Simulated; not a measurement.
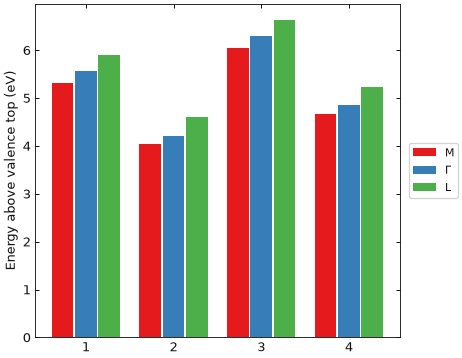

Lowest conduction level at each named k point, counted from the valence-band top at Γ, by several methods on one cell of AlN, space group P6_3mc, 8 atoms in the cell, relaxed with r2SCAN; a = 3.097 Å, c = 10.034 Å (hexagonal axes). All runs are without spin-orbit coupling and carry no moments. The cell is at 5 GPa in PBE.

### Which column is which method? They are r2SCAN, PBE, HSE06 and PBE0.

1 is HSE06; 2 is PBE; 3 is PBE0; 4 is r2SCAN.

| method | program | M (eV) | Γ (eV) | L (eV) |
| --- | --- | --- | --- | --- |
| PBE | unnamed code | 4.04 | 4.20 | 4.61 |
| r2SCAN | unnamed code | 4.67 | 4.86 | 5.24 |
| HSE06 | unnamed code | 5.31 | 5.57 | 5.90 |
| PBE0 | unnamed code | 6.04 | 6.30 | 6.64 |

### Does HSE06 shift these levels rigidly from PBE?

The shifts are +1.27 eV at M, +1.37 eV at Γ and +1.29 eV at L, and at points that aren't plotted +1.40 eV (A), +1.36 eV (K) and +1.34 eV (H): over the named points that both runs hold, a spread of 0.13 eV on a mean of 1.34 eV, so one shift describes them well.

Settings. PBE: built-in PAW set, 12×12×4 k mesh, 420 eV cutoff, Fermi-Dirac smearing of 0.02 eV. r2SCAN: built-in PAW set, 12×12×4 k mesh, 500 eV cutoff, fixed occupations. HSE06: built-in PAW set, 6×6×2 k mesh, 420 eV cutoff, fixed occupations. PBE0: built-in PAW set, 6×6×2 k mesh, 420 eV cutoff, fixed occupations.

These are four of the 6 methods that were run on this cell. The usual form of AlN is wurtzite. r2SCAN, HSE06 and PBE0: the PAW data sets were made with another functional. LDA, GGA and most meta-GGA functionals understate gaps.

Wall time of the runs with 8 atoms in the input: PBE band structure, 4.9 s; r2SCAN single point, 6.7 s; PBE0 single point, 34 s; HSE06 single point, 34 s. They ran on 4 threads of Arm Neoverse V1. Launch command: `dft run input.yaml --threads 4 --pin off --max-ram 7372MiB --backend cpu --events-out ev --progress --plain --runs-dir out`. Each time covers all that its run computed. The hosts were shared, and the program was a development build.
